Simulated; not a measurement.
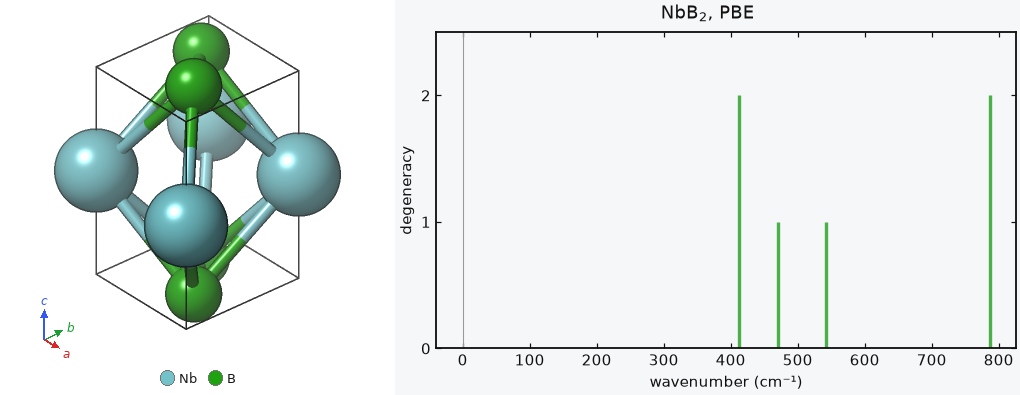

The picture above shows the zone-centre optical phonon frequencies (the three acoustic modes are left out) for NbB₂, space group P6/mmm (No. 191) (cell built by us, not taken from a database). The conventional cell is drawn beside the plot.

The given structure:
```yaml
crystal:
  lattice:
    - [3.10845, 0.00000, 0.00000]
    - [-1.55423, 2.69200, 0.00000]
    - [0.00000, 0.00000, 3.33151]
  atoms:
    - { symbol: Nb, position: [0.00000, 0.00000, 0.50000] }
    - { symbol: B, position: [0.33333, 0.66667, 0.00000] }
    - { symbol: B, position: [0.66667, 0.33333, 0.00000] }
```

Method: harmonic phonon frequencies at the zone centre with atoms at rest in the given cell, without the long-range term of polar modes, the three translations left out, imaginary frequencies are negative; plane waves with PAW datasets, Γ-centred k mesh. Level: PBE, no spin polarisation.

- wave cutoff: 420 eV
- k mesh: 18×18×14
- occupations: Fermi–Dirac
- smearing width: 0.15 eV
- pressure: 0 GPa
- phonon method: linear response

> Is the structure dynamically stable by these modes?

No frequency is imaginary, so the structure is stable to these displacements (zone-boundary modes weren't tested here).

> Where does the highest mode lie?

The highest mode lies at 786.4 cm⁻¹.

Limits of the calculation: metal sensitive to the k mesh.

The computed values:

| frequency (cm⁻¹) |
| --- |
| 411.9 |
| 411.9 |
| 470.4 |
| 542.7 |
| 786.4 |
| 786.4 |

Timing: the PBE phonon run behind this took 2 min (wall time) on one thread of Arm Neoverse V1, with a peak memory of 1.1 GiB. Launch command: `dft run input.yaml --threads 1 --pin off --max-ram 2048MiB --backend cpu --events-out ev --progress --plain --runs-dir out`. The host was shared with other jobs. The program was a development build.
